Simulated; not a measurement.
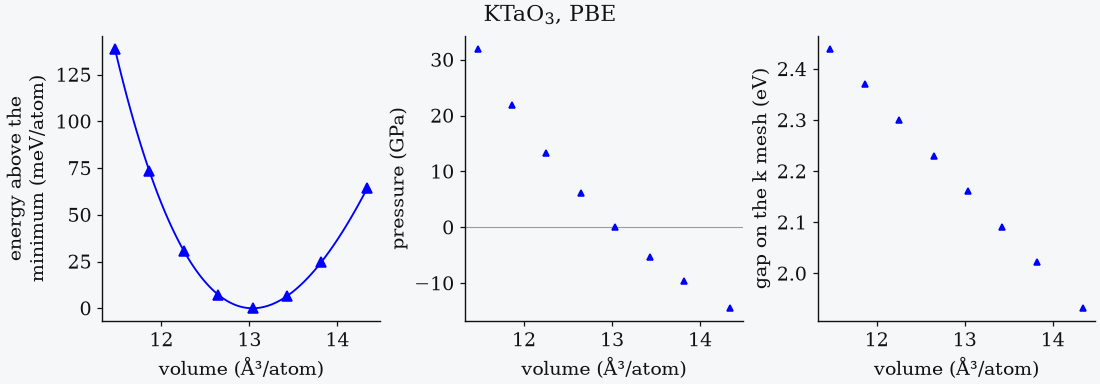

Calculation: third-order Birch-Murnaghan fit to density functional energies at scaled volumes of the given relaxed cell, shape and atoms relaxed at each volume (as far as symmetry leaves them free); energies count from the fitted minimum; plane waves with PAW datasets, Γ-centred k mesh. Level: PBE, no spin polarisation.

- wave cutoff: 420 eV
- k mesh: 8×8×8
- occupations: Gaussian
- smearing width: 0.02 eV

Cell as given: a = 4.025 Å, b = 4.025 Å, c = 4.025 Å, α = 90.00°, β = 90.00°, γ = 90.00°; 5 atoms.

Caption: Energy above the minimum, pressure and gap on the k mesh against volume for KTaO₃, space group Pm-3m (No. 221) (cell built by us, not taken from a database).

A third-order Birch–Murnaghan fit gives V0 = 13.04 Å³/atom, B0 = 188 GPa and B′ = 4.4. The energy above the minimum is 138.7 meV/atom at volume 11.473 Å³/atom and 64.4 meV/atom at 14.341 Å³/atom; the lowest computed point is at volume 13.037 Å³/atom (0.0 meV/atom). The pressure falls from 31.91 GPa at volume 11.473 Å³/atom to −14.49 GPa at 14.341 Å³/atom, and changes sign near 13.04 Å³/atom. The gap on the k mesh stays open and runs from 2.439 eV at volume 11.473 Å³/atom to 1.932 eV at 14.341 Å³/atom.

Wall times with 5 atoms in the input, where recorded: PBE single point (7 runs), 3.1 to 5.4 s each; PBE cell relaxation, 7 s. They ran on one thread of Intel Xeon at 2.7 GHz. Launch command: `dft run input.yaml --threads 1 --pin off --max-ram 2560MiB --backend cpu --events-out ev --progress --plain --runs-dir out`. Each time covers all that its run computed. The hosts were shared, and the program was a development build.
